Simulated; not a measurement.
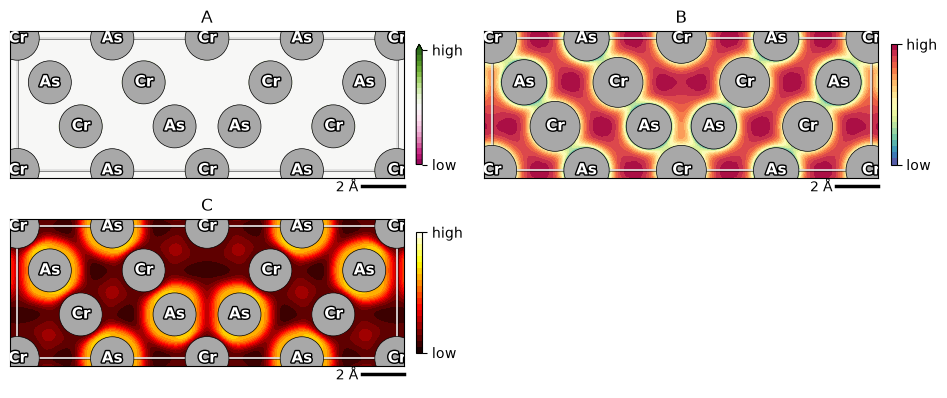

CrAs: 3 fields on the (110) plane of the conventional cell, with unlabelled colour scales. Grey discs cover the atomic cores.

Space group P6₃/mmc; a generated structure, not necessarily the stable one; the program warned that a starting moment wasn't kept; spin-polarised.

Theory: DFT PBE, scalar-relativistic, plane waves, PAW.

```
CELL_PARAMETERS angstrom
3.61342 0.00000 0.00000
-1.80671 3.12931 0.00000
0.00000 0.00000 17.98374
ATOMIC_POSITIONS crystal
Cr 0.00000 0.00000 0.75000
As 0.66667 0.33333 0.83556
Cr 0.33333 0.66667 0.91704
As 0.00000 0.00000 0.00000
Cr 0.66667 0.33333 0.08296
As 0.33333 0.66667 0.16444
Cr 0.00000 0.00000 0.25000
As 0.33333 0.66667 0.33556
Cr 0.66667 0.33333 0.41704
As 0.00000 0.00000 0.50000
Cr 0.33333 0.66667 0.58296
As 0.66667 0.33333 0.66444
```

Match the panels to the quantities (electron localisation function, electrostatic potential energy of an electron and spin density).

Answer. Panel A: spin density (confined to the magnetic sites and close to zero elsewhere). Panel B: electrostatic potential energy of an electron (low next to the atoms, rising into the space between them). Panel C: electron localisation function. From the grid: Cr–As (2.55 Å): the ELF is about 0.50 at the midpoint. Cr–As (2.59 Å): the ELF is about 0.50 at the midpoint.

Timing: the PBE cell relaxation behind this (12 atoms in its input) took 6.7 min on 2 threads of Arm Neoverse V2, with a peak memory of 1.5 GiB. Command: `dft run input.yaml --threads 2 --pin off --max-ram 4096MiB --backend cpu --events-out ev --progress --plain --runs-dir out`. The host was shared, and the program was a development build.
